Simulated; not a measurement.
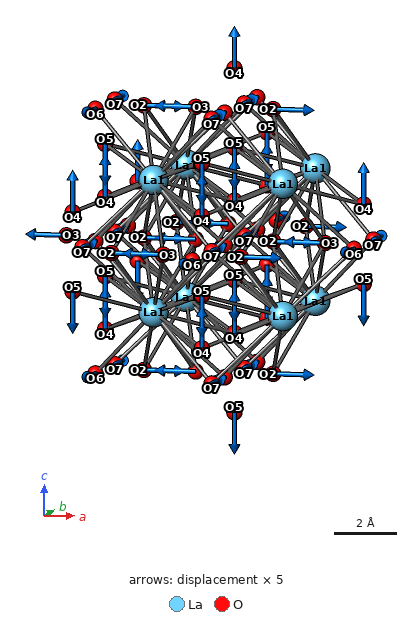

This is a relaxation of a crystal of LaO$_{6}$ (a generated structure, set up in Pm-3m) (coarse preliminary run). The starting structure is drawn; blue arrows show the displacements (the part carried along by the change of the cell is left out), magnified 5 times.

The picture is a ball-and-stick view of the atoms within 5.8 Å of the atom that moves most (axes of the cell of the calculation), seen slightly off an axis.

These are results of DFT PBE, scalar-relativistic, plane waves, PAW, not measurements.

The input:
```yaml
crystal:
  lattice:
    - [4.30245869, 0.0, 0.0]
    - [0.0, 4.30245869, 0.0]
    - [0.0, 0.0, 4.30245869]
  atoms:
    - { symbol: La, position: [0.0, 0.0, 0.0] }
    - { symbol: O, position: [0.79988581, 0.5, 0.5] }
    - { symbol: O, position: [0.20011419, 0.5, 0.5] }
    - { symbol: O, position: [0.5, 0.5, 0.79988581] }
    - { symbol: O, position: [0.5, 0.5, 0.20011419] }
    - { symbol: O, position: [0.5, 0.20011419, 0.5] }
    - { symbol: O, position: [0.5, 0.79988581, 0.5] }
basis:
  ecutwfc: 420
kpoints:
  mp_grid: { grid: [4, 4, 4] }
hamiltonian:
  xc: pbe
scf:
  occupations: { method: gaussian, width: 0.1 }
  lower_state_search: "off"
output:
  forces: true
  stress: true
  eigenvalues: true
relax:
  adjacent_minimum: "off"
  f_tol: 0.04
  max_steps: 70
  cell: { stress_tol: 0.4 }
```

Run as
```bash
dft run input.yaml --threads 1 --pin off --max-ram 2048MiB --backend cpu --events-out ev --progress --plain --runs-dir out
```

**What did the optimiser do to the structure, and how much energy did it gain?**

Over 8 accepted moves (10 points after the start) the energy falls by 9.184 eV per cell of the calculation. Largest force component: 7.9 eV/Å at the start, 0.0055 eV/Å at the end. Pressure: 36.07 GPa at the start and 0.13 GPa at the end. At 2 points the geometry stayed and the basis and grid were re-selected for the new cell (energy shift of 0.254 eV per cell of the calculation at most each time). The largest moves relative to the cell, 0.28 Å, are those of O2, O3, O4, O5, O6 and O7. O3 goes along −a. La stays in place. The drawn cell changes as follows: a = b = c 4.302 → 4.681 Å (+8.8 %); the volume changes by +28.8 %. Near-neighbour distances that change, for instance: O2–O4 1.825 → 2.378 Å, O2–O3 1.722 → 1.318 Å, La1–O2 3.162 → 3.375 Å. New near contacts form: O2–O3 (1.72 → 1.32 Å), O4–O5 (1.72 → 1.32 Å), O6–O7 (1.72 → 1.32 Å). Among the angles between lasting bonds that change: La1–O2–La1 148.4° → 157.5°, La1–O2–La1 85.7° → 87.8°. The space group stays Pm-3m (No. 221).

Limits of the set-up: an odd number of electrons was run without spin polarisation, which fails if the electron would localise.

Run time: the PBE cell relaxation behind this (7 atoms in its input) took 27 s of wall time on one thread of Arm Neoverse V1, with a peak memory of 0.36 GiB. The host was shared, and the program was a development build.
